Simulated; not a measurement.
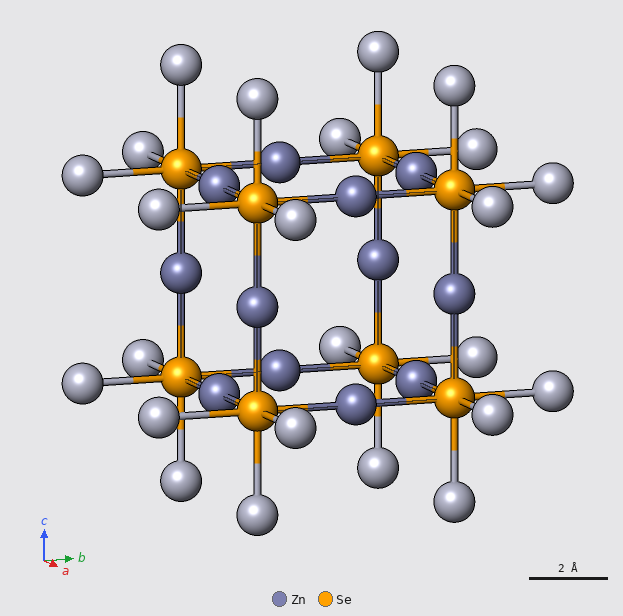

An orthographic ball-and-stick view of the structure, slightly off an axis. The frame is the conventional unit cell; atoms at its boundary are shown with their periodic copies. Atoms just outside the outline that bond to atoms inside are added, in fainter colours. Cell: a = 5.42 Å, b = 5.42 Å, c = 5.42 Å, α = 90.00°, β = 90.00°, γ = 90.00°.

Starting structure: a random cell made by a generator, so it need not be a real form of the compound. Earlier steps of the study, as a rule a relaxation of our own, may have changed the cell and positions, so they can lie some per cent off the listed ones. The program was used for an electronic-structure calculation on it.

Q: Describe the crystal.

A: Formula: Zn$_{3}$Se. It belongs to space group Pm-3m (No. 221) and has a primitive cubic lattice. This arrangement goes by the name ReO₃ type. The cell has 4 atoms, namely 3 Zn, 1 Se. The coordination shell of Zn holds two Se in a linear arrangement at about 2.7 Å. Se is coordinated by six Zn in an octahedral arrangement at about 2.7 Å. The bonds build a three-dimensional framework.

The calculation used DFT PBE, scalar-relativistic, plane waves, PAW, with a kinetic-energy cutoff of 420 eV, Brillouin-zone sampling on an 8×8×8 mesh, Gaussian smearing of 0.1 eV, no spin polarisation.

Q: Does it come out as a metal, or with a gap?

A: No gap: in this calculation bands cross the Fermi level.

Q: How are the electrons shared out in a Bader analysis?

A: Zn +0.20 e; Se -0.61 e.

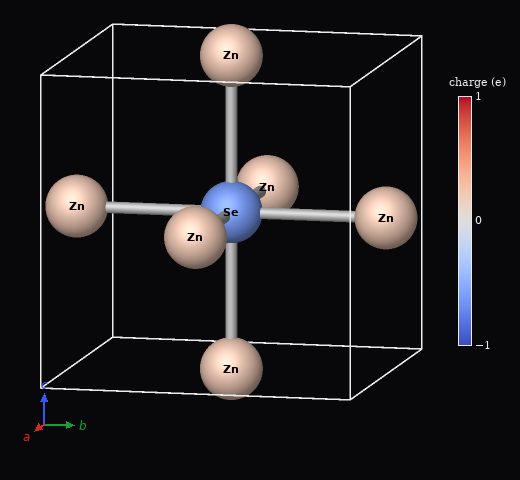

The atoms coloured by those charges. The run's cell of 4 atoms is drawn, so axes and origin can differ from the first picture.

Q: Does the calculation find this structure at rest?

A: Yes. All forces vanish to within 0.01 eV/Å. The pressure is 0.0 GPa, close to zero.

Timing: the PBE single point behind this (4 atoms in its input) took 67 s on one thread of Arm Neoverse V2, with a peak memory of 0.55 GiB. Command: `dft run input.yaml --threads 1 --pin off --max-ram 2560MiB --backend cpu --events-out ev --progress --plain --runs-dir out`. The host was shared, and the program was a development build.
